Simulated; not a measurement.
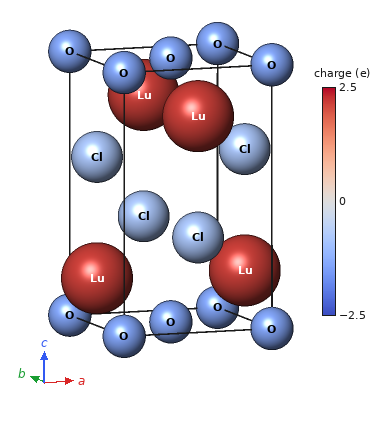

Drawn in the spheres-only manner and seen slightly off an axis. One simulation cell is framed, with atoms on its boundary repeated. The atoms of this LuClO cell are coloured by their Bader charge.

Run with DFT, PAW plane waves, PBE and these settings: a 420 eV plane-wave basis, a 7×7×4 grid in reciprocal space, Fermi-Dirac smearing of 0.1 eV, no spin polarisation.

> Which element is the most positive, and which the most negative?

Most positive: Lu; most negative: O. Charges: about Lu +2.2 e; Cl -0.8 e; O -1.4 e.

The structure is a generated cell, made by putting these elements into a known structure type (the compound may or may not exist in this form); no relaxation was done. It was the input of a calculation with the program.

At this level of theory the cell isn't at rest (stretched, at -10 GPa and forces up to 2.4 eV/Å), so its distances can differ from those at equilibrium, the more so the softer the solid.

Timing: the run behind this (6 atoms in its input) took 36 s on one thread (processor not recorded). The program was a development build.
